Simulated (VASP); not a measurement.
System: InSb.

```
CELL_PARAMETERS angstrom
-3.19753 3.19753 0.00000
3.36150 3.36150 0.00000
0.00000 0.00000 -6.55903
ATOMIC_POSITIONS crystal
In 0.00000 0.00000 0.99583
In 0.50000 0.50000 0.49583
Sb 0.00000 0.50000 0.75417
Sb 0.50000 0.00000 0.25417
```

Space group Imm2; started from the zincblende prototype, which need not be the ambient phase; changed on purpose from its base cell (shear xy strain +5.0%).

These are results of DFT, r2SCAN, plane waves, PAW (VASP), not measurements.

What can the converged valence pseudo-density and electron localisation function tell about the bonding?

Answer. In–Sb (2.83 Å): the density is about 0.35 e/Å³ at the midpoint; the ELF is about 0.70 at the midpoint.

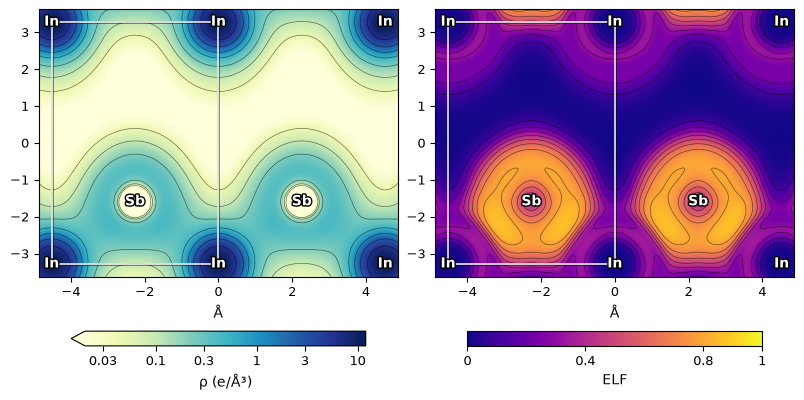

Computed valence pseudo-density and electron localisation function on the (010) plane of the conventional cell, in this order. 

In a PAW calculation such maps are meaningful between the atoms, not at the nuclei.

Run time: the r2SCAN single point behind this (2 atoms in its input) took 3.1 min of wall time on one MPI rank of Intel Xeon Platinum 8488C. The command was `mpirun -np 1 vasp_std`. The host was shared, so the time is rough.
